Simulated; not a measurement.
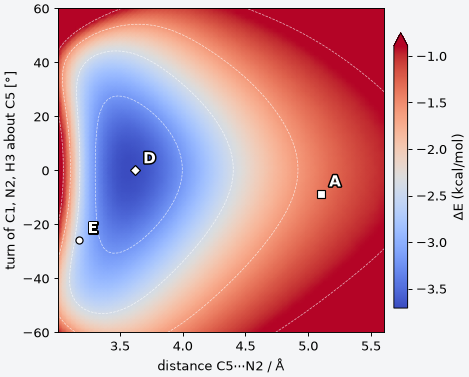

The pair CHN···CHF₃. The turn is about an axis along (0.21, 0.98, −0.06) in the frame of the relaxed pair, normal to the line between the partners. The first coordinate is: distance C5···N2; the second: turn of C1, N2, H3 about C5. The scan uses a 15 × 15 grid. Points are written as (first, second). Energies are in kcal/mol, from the two partners far apart, frozen as in the relaxed pair, each in its own basis (no counterpoise correction). Method: RHF/def2-SVPD.

The picture shows a smooth colour map with a few white contour lines, one colour for all values above the top of the scale, lettered points. Between grid points the surface is interpolated.

**Is E the lowest point of the computed grid?**

No. E lies 1.08 kcal/mol above the lowest grid point, which is at (3.619 Å, 0.0°).

**What kind of point is each of A, D, E: minimum, saddle, maximum or slope?**

A: on a slope; D: minimum; E: on a slope. (In these two coordinates alone; a stationary point may lie a little off the grid point.)

The run behind this (8 atoms in its input) took 27 min of wall time on one thread of Arm Neoverse N1. Command: `dft run input.yaml --threads 1 --pin off --max-ram 2560MiB --backend cpu --events-out ev --progress --plain --runs-dir out`. The host was shared with other jobs. The program was a development build.
